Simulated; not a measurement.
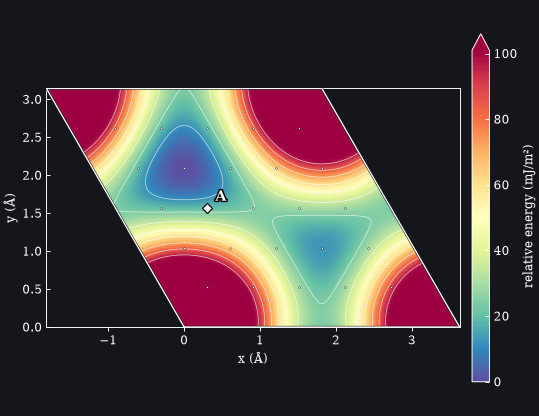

A bilayer of two NbTe₂ sheets of the 1H type, the upper one turned by 180 degrees about the normal (6 atoms in the cell). 
- The upper layer of a bilayer is slid over the lower one; relaxed at each slide: nothing; the origin of the map has Te6 above Te2; the distance between the facing planes is held at 3.48 Å.
- Places are given modulo a cell vector. The map is drawn in real space over the plane of the slide.
- Grid: 6 × 6 points; 10 points were computed and 26 follow by symmetry.
- Energies: mJ/m², counted from the lowest grid point.
- At a held distance the lowest stacking need not be the one that binds best once the distance relaxes.
- These are results of DFT PBE+D3(BJ), scalar-relativistic, plane waves, PAW, not measurements. Settings: cutoff 420 eV, k-mesh 9×9×1, gaussian smearing 0.1 eV, no spin polarisation.

The picture shows a smooth colour map with a few white contour lines, dots at the grid points, the outline of one cell of the plane, one colour for all values above the top of the scale, the point A. Between grid points the surface is interpolated.

Which way does the force act at A, and how strong is it?

Answer. A, at (2/6, 3/6) of the cell vectors, is not a stationary point. The computed force is 0.049 eV/Å in the plane, pointing up in the picture (components −0.002 and 0.049 eV/Å, for the cell of 11.41 Å², or 69 mJ/m² for each Å).

The run behind this (6 atoms in its input) needed 2.8 min on one thread of Intel Xeon 6975P-C (Granite Rapids). The command was `dft run input.yaml --threads 1 --pin off --max-ram 3072MiB --backend cpu --events-out ev --progress --plain --runs-dir out`. The host was shared with other jobs. The program was a development build.
